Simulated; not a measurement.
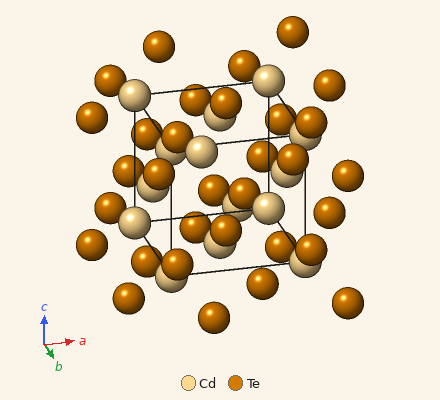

The structure; the drawing may span several cells.

Given this structure, the end point of a relaxation with the program, DFT PBE0, scalar-relativistic, plane waves, PAW; the starting structure was generated, so it need not be a known form of this composition, written in its standard cell:

Space group F-43m (No. 216). a = 6.563 Å, b = 6.563 Å, c = 6.563 Å, α = 90.00°, β = 90.00°, γ = 90.00°
```json
{"atom": "Cd", "site": "4a", "symmetry": "-43m", "x": "0.0000", "y": "0.0000", "z": "0.0000"}
{"atom": "Te", "site": "4d", "symmetry": "-43m", "x": "0.2500", "y": "0.2500", "z": "0.7500"}
```

### Predict the [221] zone-axis pattern (100 kV, kinematic, B = 0.3 Å²).

The spots form a centred rectangular net whose two shortest vectors correspond to d = 2.32 Å and 1.47 Å, 71.6° apart. They are -2 2 0 and -2 0 4 (weak). The pattern has symmetry 2mm. The lattice centring (F) removes all reflections that break h + k = 2n, h + l = 2n; reflections such as 2 -4 4, 4 -2 -4 are allowed by the space group alone, but for these atoms absent or too weak to see.

Strongest reflections with d > 0.80 Å, one of each family (|F|² from tabulated Gaussian fits of the electron scattering factors, times a small damping for the curvature of the Ewald sphere):

```tsv
hkl	d (Å)	I (strongest = 100)
2 -2 0	2.320	100
4 -4 0	1.160	23
2 0 -4	1.468	0
```

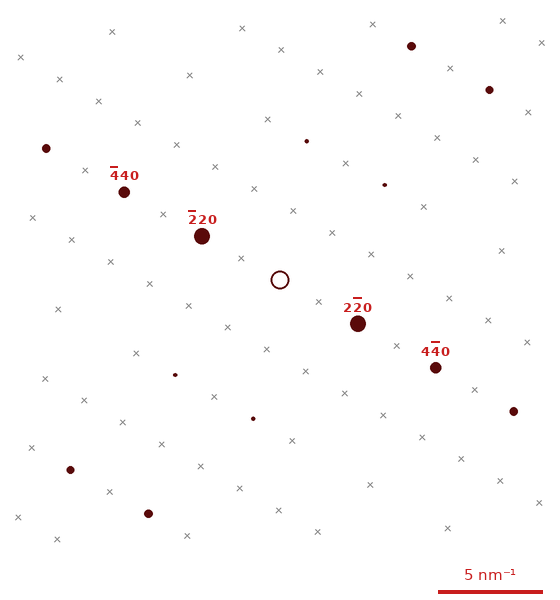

Calculated pattern, seen from the source side with [221] pointing towards the source; crosses mark the places of extinct reflections.

Run time: the PBE0 elastic-constant run behind this (2 atoms in its input) took 19 min (wall time) on 4 threads of AMD EPYC 9R14 (Zen 4), with a peak memory of 3 GiB. Command: `dft run input.yaml --threads 4 --pin off --max-ram 10240MiB --backend cpu --events-out ev --progress --plain --runs-dir out`. The host was shared, and the program was a development build.
